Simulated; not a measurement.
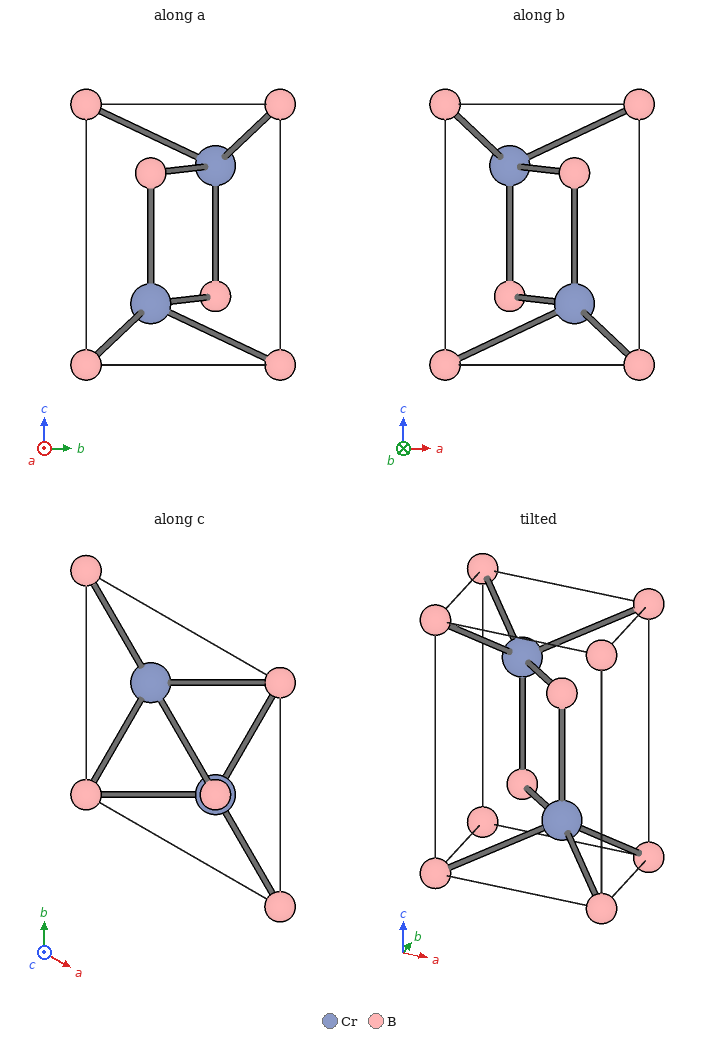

The crystal in a ball-and-stick representation, seen along the a axis, along the b axis, along the c axis and slightly off an axis. One conventional unit cell is framed, with atoms on its boundary repeated.

Lattice parameters: a = 3.5277 Å, b = 3.5277 Å, c = 4.1022 Å, α = 90.000°, β = 90.000°, γ = 120.000°.

Give the structure in the form of a CIF in P1 with every atom of the cell, with free fractional coordinates to two decimals.

```cif
data_structure
_symmetry_space_group_name_H-M 'P 1'
_symmetry_Int_Tables_number 1
_cell_length_a 3.5277
_cell_length_b 3.5277
_cell_length_c 4.1022
_cell_angle_alpha 90.000
_cell_angle_beta 90.000
_cell_angle_gamma 120.000
_cell_volume 44.21
loop_
_atom_site_label
_atom_site_type_symbol
_atom_site_fract_x
_atom_site_fract_y
_atom_site_fract_z
_atom_site_occupancy
Cr1 Cr 0.3333 0.6667 0.77 1
Cr2 Cr 0.6667 0.3333 0.23 1
B1 B 0.3333 0.6667 0.26 1
B2 B 0.6667 0.3333 0.74 1
B3 B 0.00 0.00 0.00 1
```

The model was built from a structure type filled with these elements by a generator (whether the compound takes this form wasn't checked). Earlier steps of the study, as a rule a relaxation of our own, may have changed the cell and positions, so they can lie some per cent off the listed ones. It went into a calculation with the program.

Timing: the PBE single point behind this (10 atoms in its input) took 27 s of wall time on one thread of Intel Xeon at 2.5 GHz (Skylake/Cascade Lake), with a peak memory of 0.48 GiB. Command: `dft run input.yaml --threads 1 --pin off --max-ram 2560MiB --backend cpu --events-out ev --progress --plain --runs-dir out`. The host was shared, so the time is rough. The program was a development build.
